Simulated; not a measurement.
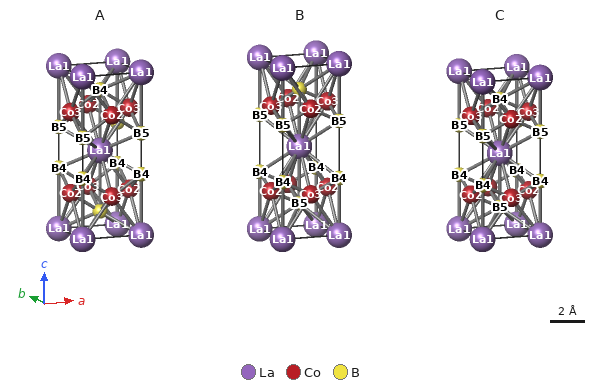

3 geometries from one relaxation of crystalline LaCo$_{2}$B$_{2}$ (a generated structure, set up in I4/mmm) (coarse preliminary run), in shuffled order. Style: ball-and-stick. Shown: the conventional cell (2 times the calculation's cell), slightly off an axis. Lengths and directions refer to the drawn axes.

Level of theory: DFT PBE, scalar-relativistic, plane waves, PAW. Set-up: plane-wave cutoff 420 eV; k-point mesh 8 × 8 × 8; occupations gaussian; smearing width 0.1 eV; no spin polarisation; cell and atoms relaxed; force threshold 0.05 eV/Å; at most 80 steps.

> Put them in the order of the run, from the start to the converged end.

A, C, B. They are steps 0, 2, 6, at +268 meV per atom, +50.5 meV per atom relative to the last. Over 5 accepted moves (6 points after the start) the energy falls by 268 meV per atom. The largest force component goes from 2.2 to 0.0037 eV/Å. Pressure: −12.52 GPa at the start and 0.25 GPa at the end. The SCF was repeated once at an unchanged geometry on a basis and grid sized afresh for the cell, which shifted the energy by 0.3 meV per atom at most. The largest moves relative to the cell, 0.42 Å, are those of B4 and B5. B4 goes along −c. La and Co stay in place. The drawn cell changes as follows: a = b 3.724 → 3.592 Å (−3.5 %), c 9.751 → 10.279 Å (+5.4 %); the volume changes by −1.9 %. Among the contacts that change: Co2–B4 2.220 → 1.989 Å, La1–B4 3.647 → 3.423 Å, La1–B4 (another image) 2.906 → 3.065 Å, La1–La1 3.724 → 3.592 Å. The space group stays I4/mmm (No. 139).

Limits of the set-up: an element that often carries a moment was run without spin polarisation.

Cost: the PBE cell relaxation behind this (5 atoms in its input) took 10 s of wall time on 8 threads of Arm Neoverse V1, with a peak memory of 0.56 GiB. Launch command: `dft run input.yaml --threads 8 --pin off --max-ram 14336MiB --backend cpu --events-out ev --progress --plain --runs-dir out`. The host was shared, so the time is rough. The program was a development build.
